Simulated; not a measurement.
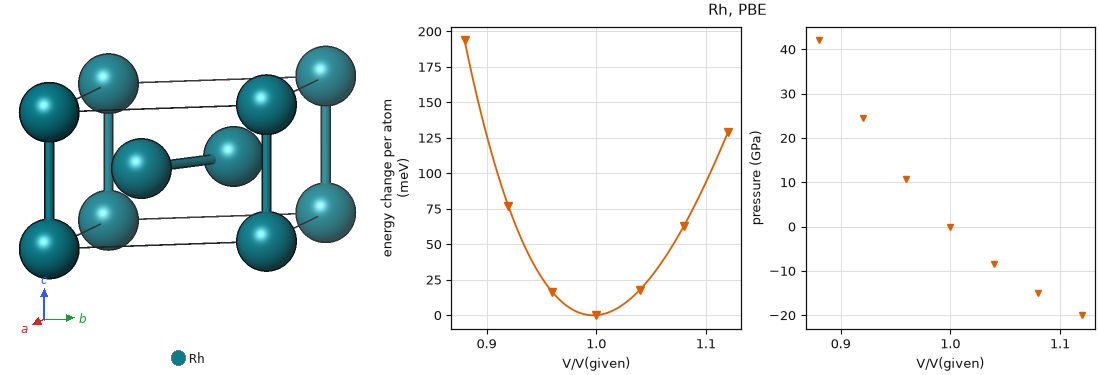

Plotted: energy change per atom and pressure against V/V(given) for Rh, space group P6/mmm (No. 191). The conventional cell is drawn beside the plot.

Cell as given: a = 4.339 Å, b = 4.339 Å, c = 2.663 Å, α = 90.00°, β = 90.00°, γ = 120.00°; 3 atoms.

How it was computed, with an electronic-structure code: plane-wave DFT, scalar-relativistic PAW made under PBE with cores redone for the functional, no dispersion; the given relaxed cell is scaled uniformly, energy at zero smearing counts from the unscaled cell, pressure at the given Fermi-Dirac smearing is positive in compression. Level: PBE, no spin polarisation.

wave cutoff 420 eV; smearing width 0.1 eV; k mesh 11×11×16.

V(given) is 14.47 Å³/atom.

**How stiff is the solid, and where is its volume at rest?**

A third-order Birch–Murnaghan fit gives V0 = 14.43 Å³/atom, B0 = 240 GPa and B′ = 5.2.

**What does the pressure do across the range?**

It falls from 42.02 GPa at V/V(given) 0.88 to −20.00 GPa at 1.12, and changes sign near 1.00.

Cost: 7 timed runs behind this (PBE equation of state; inputs of 3 atoms) took 12 to 16 s of wall time each (median 13 s), on one thread (processor not recorded). The program was a development build.
